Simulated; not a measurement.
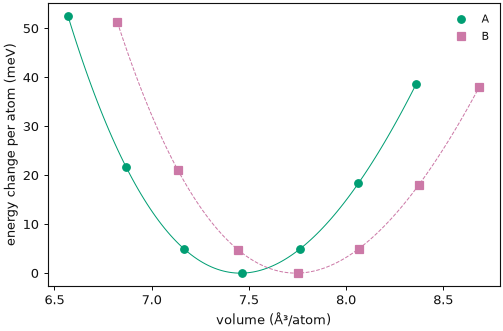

The figure compares two calculations of the energy against volume, each curve from its own zero. The first is for Be, space group Im-3m (No. 229).

The cell holds 1 atom.

Calculation: plane-wave DFT, scalar-relativistic PAW made under PBE with cores redone for the functional, no dispersion; the given relaxed cell is scaled uniformly, energy at zero smearing counts from the unscaled cell, pressure at the given Fermi-Dirac smearing is positive in compression. Level: LDA, no spin polarisation.

wave cutoff 420 eV; smearing width 0.1 eV; k mesh 20×20×20.

In the second, the level changes from LDA to PBEsol, each curve being scaled from that level's own relaxed cell.

Which of A and B is the second calculation, and what did the change do?

B. The equilibrium volume rises from 7.46 to 7.74 Å³/atom (+3.8 %) and the bulk modulus falls from 133 to 126 GPa (−5.3 %).

V0 and the bulk modulus come from third-order Birch–Murnaghan fits.

Timing: 14 timed runs behind this took 0.43 to 0.93 s of wall time each (median 0.6 s), on 2 threads of Arm Neoverse V2 or Intel Xeon Platinum 8559C (Emerald Rapids). The hosts were shared, and the program was a development build.
